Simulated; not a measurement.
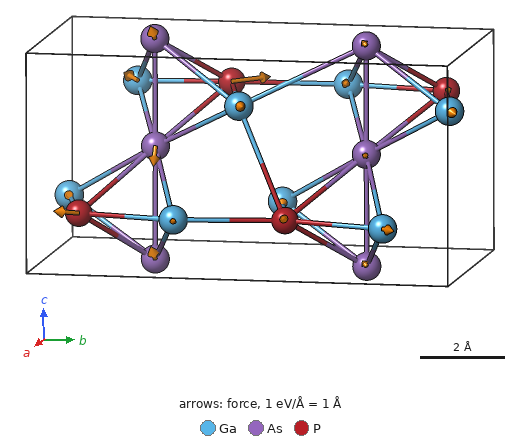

Starting geometry of solid Ga₂AsP (built on the Na2CuP-63 type type) with the computed forces as orange arrows. The picture is a ball-and-stick view of the cell of the calculation, seen slightly off an axis.

Case: shaken.

Theory: DFT, PBEsol, plane waves, PAW.

The input:
```yaml
crystal:
  lattice:
    - [3.6499265243, -3.6210903256, 0.0255920017]
    - [7.3851332401, 7.3264026178, 0.0494419342]
    - [0.0373701359, -0.000638936, 5.396459356]
  atoms:
    - { symbol: Ga, position: [0.9428305868, 0.3422344438, 0.2545315483] }
    - { symbol: Ga, position: [0.0685899852, 0.1631506209, 0.7310314294] }
    - { symbol: Ga, position: [0.3190580745, 0.0275476315, 0.2454722601] }
    - { symbol: Ga, position: [0.6808642162, 0.4700006207, 0.7341936979] }
    - { symbol: As, position: [0.4908286801, 0.2510293255, 0.5085234291] }
    - { symbol: As, position: [0.491948063, 0.250135413, -0.0035653448] }
    - { symbol: P, position: [0.20339626, 0.4009971181, 0.7629101025] }
    - { symbol: P, position: [0.8065394821, 0.1031619427, 0.2479953832] }
    - { symbol: Ga, position: [0.9309243039, 0.8375415022, 0.2404472469] }
    - { symbol: Ga, position: [0.0605987321, 0.6618497503, 0.7413661849] }
    - { symbol: Ga, position: [0.3094494983, 0.5323698207, 0.243808422] }
    - { symbol: Ga, position: [0.6750158443, 0.969156161, 0.7393053119] }
    - { symbol: As, position: [0.4976334148, 0.752063615, 0.5013812431] }
    - { symbol: As, position: [0.4990472186, 0.7527505039, -0.0063033686] }
    - { symbol: P, position: [0.1880412494, 0.9084278888, 0.7476539681] }
    - { symbol: P, position: [0.8265261184, 0.5945132893, 0.246458945] }
kpoints:
  mp_grid: { grid: [4, 2, 4] }
hamiltonian:
  xc: pbesol
scf:
  occupations: { method: fermi_dirac, width: 0.05 }
relax:
  f_tol: 0.01
  cell: {}
  max_steps: 120
output:
  write_density: true
  write_potential: true
  elf: true
  volumetric_format: npy
```

Is this structure relaxed? If not, where do the atoms go?

Answer. It isn't relaxed: the largest force vector, on P7, is 1.08 eV/Å. The final displacements have little in common with the starting forces (cosine between the two patterns 0.16). The largest move relative to the cell is that of P8, 1.56 Å along [−1 −2 3]. By element the largest moves are P 1.56 Å, Ga 1.49 Å, As 1.47 Å. The volume changes by +18.2 %, with a 5.141 → 5.544 Å (+7.8 %), b 10.403 → 11.097 Å (+6.7 %), c 5.397 → 5.545 Å (+2.7 %), α 89.5° → 90.0°, β 89.4° → 90.0°, γ 89.5° → 90.0°. Among the contacts that change: Ga2–P7 2.583 → 4.645 Å, Ga1–P8 2.590 → 4.644 Å, Ga11–P16 2.561 → 4.583 Å, Ga10–P15 2.653 → 4.644 Å. New near contacts form: Ga10–As14 (another periodic image) (3.31 → 2.43 Å), Ga1–As5 (another periodic image) (3.28 → 2.43 Å), Ga2–As6 (another periodic image) (3.40 → 2.43 Å), Ga9–As13 (another periodic image) (3.36 → 2.43 Å). Near contacts open: Ga10–As14 (2.82 → 4.61 Å), Ga10–P15 (2.65 → 4.64 Å), Ga11–P16 (2.56 → 4.58 Å), Ga12–P15 (2.71 → 4.58 Å). Among the angles between lasting bonds that change: Ga11–As14–Ga12 178.5° → 110.5°, Ga3–As6–Ga4 177.9° → 110.4°, Ga3–As5–Ga4 175.9° → 110.5°. The space group (tolerance 0.01 Å) goes from P1 (No. 1) to P-4m2 (No. 115). Over 23 accepted moves (26 points after the start) the energy falls by 9.145 eV per cell of the calculation. Largest force component: 1.1 eV/Å at the start, 0.0016 eV/Å at the end. Pressure: 2.34 GPa at the start and 0.04 GPa at the end. The line search rejected the trial step at point 7 of the run, counted from 0. At 2 points the geometry stayed and the basis and grid were re-selected for the new cell (energy shift of 30.5 meV per cell of the calculation at most each time). The run took 5.5 min on 1 × NVIDIA H100 80GB HBM3 with 2 threads of AMD EPYC 7R13 Processor (Zen 3) (shared host), peak memory 1.2 GiB.
